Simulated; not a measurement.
System: V, space group Im-3m (No. 229) (one of a set of cubic test structures, which need not be the stable phase).

Computed with a development build: equation of state of a cubic crystal from periodic Kohn-Sham density functional theory without spin, third-order Birch-Murnaghan fit to the free energies; pressure corrected for the finite basis. Level: HSE06.

structure type bcc; atoms in cell 1; space group number 229; lattice centring body-centred primitive; k mesh 6×6×6; occupation method Fermi–Dirac; occupation width 0.1 eV; wave cutoff 420 eV; datasets soft-1 PAW; density tolerance 1e-10 eV; bands 11; density cutoff ratio 4; search for lower states default; exchange singularity regularized.

What does the calculation give for the energy above the lowest point against volume? The volume takes the values 12.30, 12.70, 13.10, 13.50, 13.90 Å³/atom.

A third-order Birch–Murnaghan fit gives V0 = 13.22 Å³/atom, B0 = 208 GPa. The energy above the lowest point is 45.1 meV/atom at volume 12.30 Å³/atom and 20.8 meV/atom at 13.90 Å³/atom; the lowest computed point is at volume 13.10 Å³/atom (0.0 meV/atom).

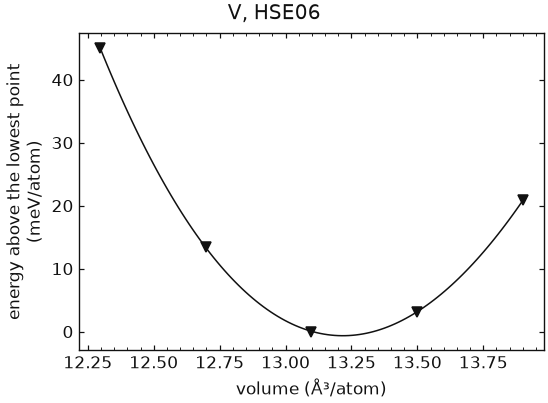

Caveats: coarse k-mesh, values are not converged in k.
